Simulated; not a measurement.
## Wannier-function calculation of CaF₂

- system: CaF₂ (Fm-3m, 3 atoms in the cell)
- method: DFT, PBE, plane waves, PAW, no spin polarisation

The structure was built on a prototype by a generator. The geometry comes from this level: r2SCAN. Figures and captions count atoms from 1; the log counts them from 0 in places.

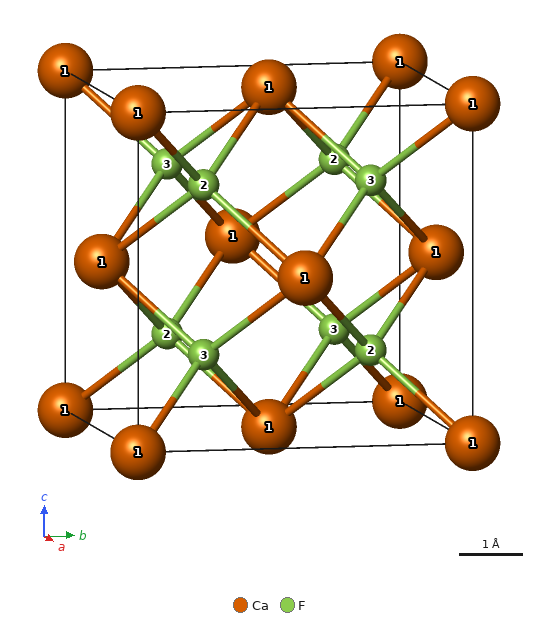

Fig. 1: The structure as given in the input (ball-and-stick view of the cell 4 times as large as that of the calculation, set on its symmetry axes, seen slightly off an axis; atoms are numbered from 1 in the order of the input). An atom can appear more than once, as a periodic image. Near neighbours in the periodic cell (some may lie outside the picture): Ca has 8 F at 2.36 Å; F has 4 Ca at 2.36 Å.

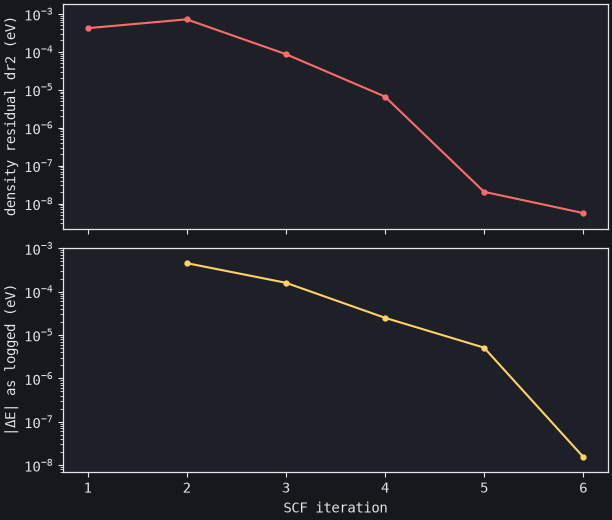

Fig. 2: Convergence of the self-consistent field: density residual dr2 and size of the energy change against the SCF iteration. The residual falls almost steadily, with no more than small rises.

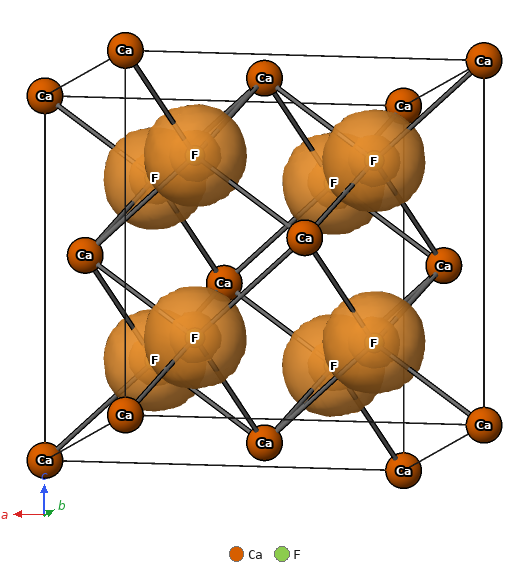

Fig. 3: Isosurface of the ELF at 0.75 (orange), seen at an oblique angle. Only the valence region is drawn (cores and ρ < 0.01 e/Å³ removed). Sticks mark near contacts. The outline is the cell set on symmetry axes. Profiles from the grid: Ca–F (2.36 Å): the ELF is about 0.05 at the midpoint, which marks ionic bonding with no shared pair. The fields are those of the smooth PAW valence density.

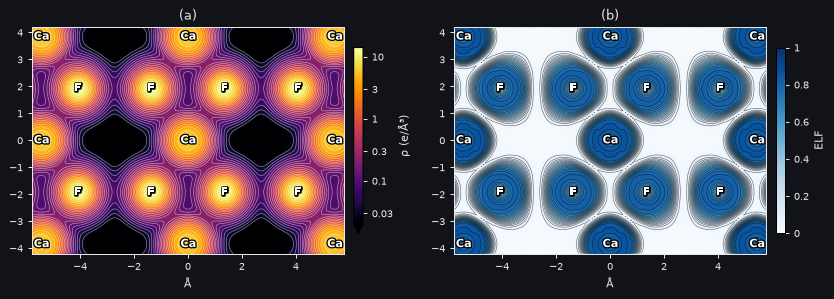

Fig. 4: (a) valence pseudo-density; (b) ELF on the (101) plane of the conventional cell. Atoms in the plane: Ca and F. Away from the nuclei the density in this plane falls to 0.007 e/Å³ at its lowest. The strong features right at Ca lie inside the PAW spheres (semicore, d or f shells) and say nothing about bonding.

The input that produced these results follows, with the program's output.

## Input file
```yaml
crystal:
  lattice:
    - [0.0, 2.7195929737, 2.7195929737]
    - [2.7195929737, 0.0, 2.7195929737]
    - [2.7195929737, 2.7195929737, 0.0]
  atoms:
    - { symbol: Ca, position: [0.0, 0.0, 0.0] }
    - { symbol: F, position: [0.25, 0.25, 0.25] }
    - { symbol: F, position: [0.75, 0.75, 0.75] }
kpoints:
  mp_grid: { grid: [6, 6, 6] }
  band_path:
    path:
      - [[0.0, 0.0, 0.0], [0.5, 3.420745239643e-34, 0.5], [0.625, 0.25, 0.625]]
      - [[0.375, 0.375, 0.75], [0.0, 0.0, 0.0], [0.5, 0.5, 0.5], [0.5, 0.25, 0.75], [0.5, 3.420745239643e-34, 0.5]]
    npoints: 10
hamiltonian:
  xc: pbe
scf:
  occupations: { method: fixed }
  n_extra_bands: 7
output:
  forces: false
  stress: false
  eigenvalues: true
  wannier:
    kmesh: [2, 2, 2]
    projections: [{ species: Ca, l: s, shell: 4 }, { species: F, l: p, shell: 2 }]
    minimise: true
    write_hr: true
    conv_tol: 1.0e-08
    max_iter: 1000
    disentanglement: { window: [-6.55, 22.82], frozen_window: [-3.55, 11.62] }
  write_density: true
  write_potential: true
  elf: true
  volumetric_format: npy
```

## File wannier.win
```
! dft wannier90 interface
! projections by site (counted from 0) and shell: 0 4S, 1 2P, 2 2P
! states of the run's bands (counted from 1): 1-22
num_bands = 22
num_wann  = 7
num_iter  = 2000
conv_tol = 1e-8
conv_window = 5
dis_win_min = -6.55
dis_win_max = 22.82
dis_froz_min = -3.55
dis_froz_max = 11.62
dis_num_iter = 10000
guiding_centres = true
write_hr = true

begin unit_cell_cart
Ang
                      0.0             2.7195929737             2.7195929737
             2.7195929737                      0.0             2.7195929737
             2.7195929737             2.7195929737                      0.0
end unit_cell_cart

begin atoms_frac
Ca                       0.0                      0.0                      0.0
F                       0.25                     0.25                     0.25
F                       0.75                     0.75                     0.75
end atoms_frac

mp_grid = 2 2 2
```

Command:
```bash
dft run input.yaml --threads 4 --pin off --max-ram 3686MiB --backend cpu --events-out ev --progress --plain --runs-dir out
```

## Output
```
scf.n_extra_bands = 7 over 12 filled bands (N_el = 24.0): the run solves 19 bands
Engine: dft, aarch64-unknown-linux-gnu
Pseudopotentials: kind: paw
Pseudopotential: Ca, paw, valence charge 10, recommended cutoff 420 eV (normal), Ca.paw
Pseudopotential: F, paw, valence charge 7, recommended cutoff 420 eV (normal), F.paw
Functional definition: PBE
  parameter kappa = 0.804
  parameter beta = 0.06672455060314922
  exchange = pbe_x(kappa = kappa, mu = beta*pi^2/3)
  correlation = pbe_c(beta = beta)
Crystal: 3 atoms, lattice volume = 40.229 Å³
Basis set: ecut = 420 eV, 749 PW (Γ)
Bands: 19, of which v1, the nominal top of the filled ones, is band 12 counted from 1 (11 counted from 0)
Symmetry: 48 space group operations
Space group: Fm-3m (ITA 225), of the structure as read, at distance tolerance 3.4e-5 Å
k-points: 16 of 216
Non-local potential: Ca, projectors of the file, l = 0: 3, l = 1: 2, l = 2: 2
Non-local potential: F, projectors of the file, l = 0: 2, l = 1: 2, l = 2: 1
PAW form: soft (Blöchl's): semilocal exchange-correlation on the pseudo side does not see the compensation charge
PAW one-centre angular grid: Ca, 110 points (default); XC on 64 Gauss nodes
PAW one-centre angular grid: F, 110 points (default); XC on 64 Gauss nodes
Initial density: superposition of atomic densities (neutral atoms: chi_scale 0, normalization atom), corrected by the library's trained network
Initial wavefunctions: pseudopotential atomic-orbital guess
Functional: x = pbe(κ = 0.804, μ = 0.2195149727645171), c = pbe(β = 0.06672455060314922)
SCF iter   1: F=—  HF=-3439.794532 eV  |F-HF|=—  |Δ(HF+E_count)|=         —  Δρ=1.19e-3  dr2=4.21e-4  ethr=1.77e-3  ⟨swp⟩=4.6  Hψ=1523  notcnv=0  defer=52
preconditioner: auto → none  [insulator: Δε(μ)=7.385 eV  Ē_g=19.842 eV  n_scr=14 (ndim 8)  ℏωp=27.5 eV  f_vac=0.115  ε∞_Penn≈2.9]
SCF iter   2: F=—  HF=-3439.794985 eV  |F-HF|=—  |Δ(HF+E_count)|=   4.53e-4  Δρ=1.57e-3  dr2=7.20e-4  ethr=1.75e-6  ⟨swp⟩=2.0  Hψ=652  notcnv=0  defer=77
SCF iter   3: F=—  HF=-3439.794825 eV  |F-HF|=—  |Δ(HF+E_count)|=   1.60e-4  Δρ=5.06e-4  dr2=8.71e-5  ethr=1.75e-6  ⟨swp⟩=2.1  Hψ=418  notcnv=0  defer=75
SCF iter   4: F=—  HF=-3439.794850 eV  |F-HF|=—  |Δ(HF+E_count)|=   2.49e-5  Δρ=1.38e-4  dr2=6.62e-6  ethr=3.63e-7  ⟨swp⟩=2.2  Hψ=402  notcnv=0  defer=69
iter 5 did not close the SCF: its close was put off for the readings that it lacked (scf_convergence_deferred on its scf_iter line)
SCF iter   5: F=-3439.794855 eV  HF=-3439.794855 eV  |F-HF|=5.01e-9  |Δ(HF+E_count)|=   5.10e-6  Δρ=9.51e-6  dr2=2.04e-8  ethr=2.76e-8  ⟨swp⟩=2.1  Hψ=394  notcnv=0  defer=80
SCF iter   6: F=-3439.794855 eV  HF=-3439.794855 eV  |F-HF|=3.36e-9  |Δ(HF+E_count)|=   1.55e-8  Δρ=3.94e-6  dr2=5.62e-9  ethr=8.52e-11  ⟨swp⟩=6.6  Hψ=1662  notcnv=0
SCF 1 converged in 6 iterations: F = -3439.794855 eV  dr2 = 5.62e-9
  greatest PAW one-centre occupation: 0.995 electrons in one spin orbital (limit 2), on the Ca atom at site 0 (counted from 0), in its partial waves of l = 0
NSCF: frozen V_eff on 62 k-points
NSCF: frozen V_eff on 5 k-points
the Wannier pass solved 5 of the 8 points of its mesh, and has the states at the others by symmetry: states obtained by the crystal's operations at points that were solved too leave a residual of 2.07e-13 eV (read by the count's bands and the next), within 8.33e-6 eV
NSCF: frozen V_eff on 5 k-points
the Wannier pass solved 5 of the 8 points of its mesh, and has the states at the others by symmetry: states obtained by the crystal's operations at points that were solved too leave a residual of 8.90e-13 eV (read by the count's bands and the next), within 8.33e-6 eV
SCF converged after 6 iterations
Free energy (F): -3439.794855 eV
Harris-Foulkes:  -3439.794855 eV  (|F-HF|=3.36e-9)
Internal energy: -3439.794855 eV  (E = F + TS)
E sigma→0 (E₀):  -3439.794855 eV
Fermi energy:    3.448237 eV
--- Per-component energies (eV) ---
  E_band       = -183.365178
  E_kinetic    = 694.487521
  E_local      = -1778.498236  (includes V_loc(G=0)·N_el)
  E_nonlocal   = 210.200124
  E_hartree    = 633.090121
  E_xc         = -299.177678
  E_vxc        = -378.793441  (∫ρ·V_xc dr)
  E_paw        = -1259.659369  (= ΣΔE_a)
  E_vpaw       = -196.947627  (= ΣTr[D̂ρ^β])
  E_aug_tail   = 0.004096  (compensation charges beyond the density's cutoff)
  E_ewald      = -1640.241435
  E_smearing   = -0.000000  (= −TS)
  E_closure    = -0.000000  (closes the sum)
  Σ components = -3439.794855   (vs F -3439.794855, Δ=0.00e0)
--- Band table (eV; the first three rows and the last of 16) ---
  k-point 0: bands = ["-32.5226", "-16.5091", "-15.7219", "-13.4611", "-13.4611", "-13.4611", "1.3072", "1.3072", "1.3072", "3.1914", "3.1914", "3.1914", "10.8247", "12.6691", "12.6691", "14.7754", "14.7754", "14.7754", "20.5050"]
  k-point 1: bands = ["-32.5138", "-16.5745", "-15.7963", "-13.4721", "-13.4721", "-13.3406", "1.4300", "1.4300", "1.5276", "2.8892", "3.0663", "3.0663", "11.5011", "12.7264", "12.7264", "14.5326", "14.7043", "14.7043", "19.3858"]
  k-point 2: bands = ["-32.4960", "-16.6431", "-16.0120", "-13.4940", "-13.4940", "-13.0869", "1.7190", "1.7190", "1.9575", "2.3934", "2.7880", "2.7880", "12.7023", "12.8375", "12.8375", "14.3380", "14.5642", "14.5642", "17.8332"]
  k-point 15: bands = ["-32.4754", "-16.6819", "-16.2835", "-13.5723", "-13.3254", "-12.9388", "0.9598", "1.5085", "2.0818", "2.7272", "3.1380", "3.3856", "11.8416", "13.2239", "13.3614", "13.8036", "14.4155", "18.0953", "18.1831"]
Wannier search: line search 1 of at most 1000: gauge-dependent spread (as the search counts it) 0.1792060 Å², largest recent change 1.8e-3 Å² and fall left 1.0e-6 Å² against conv_tol 1.0e-8 Å², 0 stops escaped
WARN: [file] by an estimate from the overlaps, the levels of the selected subspace lie 0.152 eV from the frozen bands on average, midway between mesh points. Up to 0.02 eV counts as a good interpolation. More projections, another frozen window or a finer output.wannier.kmesh can bring them closer
```

## File rho_z.tsv
```
# z_ang	rho[e/angstrom^3]
# format = dft-planar-average/11
# lattice	0.000000000	2.719592974	2.719592974
# lattice	2.719592974	0.000000000	2.719592974
# lattice	2.719592974	2.719592974	0.000000000
# sites	3
# site	20	0.000000000	0.000000000	0.000000000
# site	9	1.359796487	1.359796487	1.359796487
# site	9	4.079389461	4.079389461	4.079389461
0.000000	7.710720e-1
0.142448	7.641362e-1
0.284895	7.505943e-1
0.427343	7.488680e-1
0.569790	7.719347e-1
0.712238	8.081542e-1
0.854686	8.242639e-1
0.997133	7.871752e-1
1.139581	6.855192e-1
1.282028	5.379362e-1
1.424476	3.841434e-1
1.566924	2.624469e-1
1.709371	1.880946e-1
1.851819	1.550425e-1
1.994266	1.550425e-1
2.136714	1.880946e-1
2.279162	2.624469e-1
2.421609	3.841434e-1
2.564057	5.379362e-1
2.706504	6.855192e-1
2.848952	7.871752e-1
2.991400	8.242639e-1
3.133847	8.081542e-1
3.276295	7.719347e-1
3.418742	7.488680e-1
3.561190	7.505943e-1
3.703638	7.641362e-1
```

## File v_z.tsv
```
# z_ang	v_es[eV]	v_tot[eV]
# format = dft-planar-average/11
# xc	pbe
# density_cutoff_ev	1680
# datasets	Ca=:simpson_from_first_knot:soft	F=:simpson_from_first_knot:soft
# lattice	0.000000000	2.719592974	2.719592974
# lattice	2.719592974	0.000000000	2.719592974
# lattice	2.719592974	2.719592974	0.000000000
# sites	3
# site	20	0.000000000	0.000000000	0.000000000
# site	9	1.359796487	1.359796487	1.359796487
# site	9	4.079389461	4.079389461	4.079389461
0.000000	-8.377586e-1	-1.237263e1
0.142448	-8.651425e-1	-1.238524e1
0.284895	-9.333121e-1	-1.242126e1
0.427343	-8.031037e-1	-1.216260e1
0.569790	-3.271554e-1	-1.142798e1
0.712238	4.431872e-1	-1.029365e1
0.854686	1.461746e0	-8.766028e0
0.997133	2.610749e0	-7.052177e0
1.139581	3.827169e0	-5.194315e0
1.282028	5.134705e0	-3.206741e0
1.424476	6.529014e0	-1.371325e0
1.566924	7.924056e0	3.644178e-1
1.709371	9.160507e0	1.939095e0
1.851819	9.864604e0	2.743785e0
1.994266	9.864604e0	2.743785e0
2.136714	9.160507e0	1.939095e0
2.279162	7.924056e0	3.644178e-1
2.421609	6.529014e0	-1.371325e0
2.564057	5.134705e0	-3.206741e0
2.706504	3.827169e0	-5.194315e0
2.848952	2.610749e0	-7.052177e0
2.991400	1.461746e0	-8.766028e0
3.133847	4.431872e-1	-1.029365e1
3.276295	-3.271554e-1	-1.142798e1
3.418742	-8.031037e-1	-1.216260e1
3.561190	-9.333121e-1	-1.242126e1
3.703638	-8.651425e-1	-1.238524e1
```

## File wannier.spreads.toml
```
omega_i_ang2 = 5.070361693558538
omega_d_ang2 = 0.001332934687418318
omega_od_ang2 = 0.14865653644926108
omega_total_ang2 = 5.220351164695217
least_projectability = -7.166034655035189e-18
b_vectors_match_mmn = true
n_iter = 24
converged = true
rejected_fitted_steps = 0
dis_converged = true
dis_n_iter = 4
dis_n_moved = 1
dis_level_miss = 0.1522475520853151

[[wannier]]
r = [1.3521075990993665, 1.3521076983280491, 1.3453654240257722]
spread = 0.5344313254065414

[[wannier]]
r = [4.064958286743405, 4.087078019067163, 4.071700910864327]
spread = 0.534431359972146

[[wannier]]
r = [4.087077648683573, 4.0649580856291365, 4.071701371224451]
spread = 0.5344314422132541

[[wannier]]
r = [4.087077633777875, 4.087077520873374, 4.093820833203446]
spread = 0.5344314473007401

[[wannier]]
r = [1.3742278860440362, 1.352108501926964, 1.367484639499016]
spread = 0.5344314734516651

[[wannier]]
r = [1.3521087114053405, 1.3742279567790776, 1.3674845054513467]
spread = 0.5344314996616841

[[wannier]]
r = [0.000000022064783046797935, -0.000000020598519344090512, -2.7195930079270014]
spread = 2.013762616689217

[[curvature_check]]
after_line_search = 7
omega_tilde_before_ang2 = 0.17920452530942352
krylov_steps = 41
lowest_ritz_value_ang2 = -0.032841279769277636
residual_ang2 = 2.9134678447206015e-11
settled = true
first_negative_step = 2
curvature_along_ang2 = -0.03283682105030107
angle_rad = 1.5707963267948966
omega_tilde_after_ang2 = 0.1580909718256192
outcome = "escaped"

[[curvature_check]]
after_line_search = 24
omega_tilde_before_ang2 = 0.1499894711366794
krylov_steps = 31
lowest_ritz_value_ang2 = 0.007316648425825333
residual_ang2 = 1.4232757949796405e-11
settled = true
outcome = "no-negative-curvature"
```

## Results in brief

| quantity | value |
| --- | --- |
| outcome | converged |
| space group (tolerance 0.01 Å) | Fm-3m (225) |
| electrons treated | 24 |
| free energy | −3439.7949 eV |
| total spread of the Wannier functions | 5.220 Å² |
| Fermi energy | 3.448 eV |
| gap on the k-point mesh | 7.38 eV |
| hardware | 4 threads of Arm Neoverse V2, 24 GiB of memory available, shared host |
| wall time | 0.73 s (CPU time 2.2 s) |
| peak memory | 0.27 GiB |

## Remarks

Settings chosen away from the usual ones: mesh.
